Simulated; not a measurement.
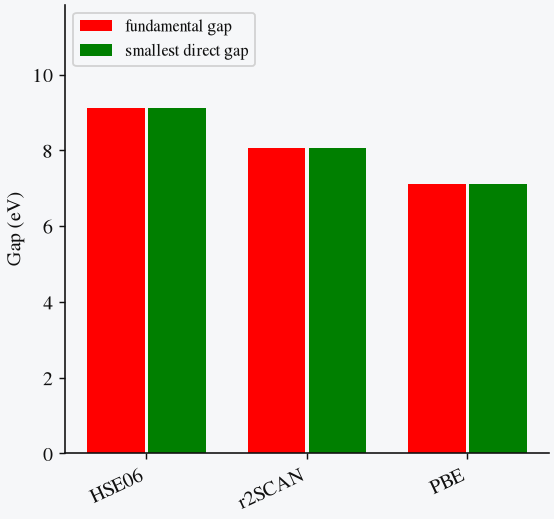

Gaps of SiO2, space group P4_2/mnm (No. 136), 6 atoms in the cell, rutile type, hydrostatic strain −3.0%, at several levels of theory on one cell (plane waves and PAW; edges over the mesh and the special points).

### How does the gap depend on the level, and does its kind change?

In rising order: PBE 7.10 eV, r2SCAN 8.07 eV and HSE06 9.11 eV. It is direct at every level.

Timing: 3 timed runs behind this needed 1.4 to 9.4 s of wall time each, on 2 threads of AMD EPYC 7R13 (Zen 3), plus one NVIDIA H100 GPU for one of the runs. Shared hosts; development build.
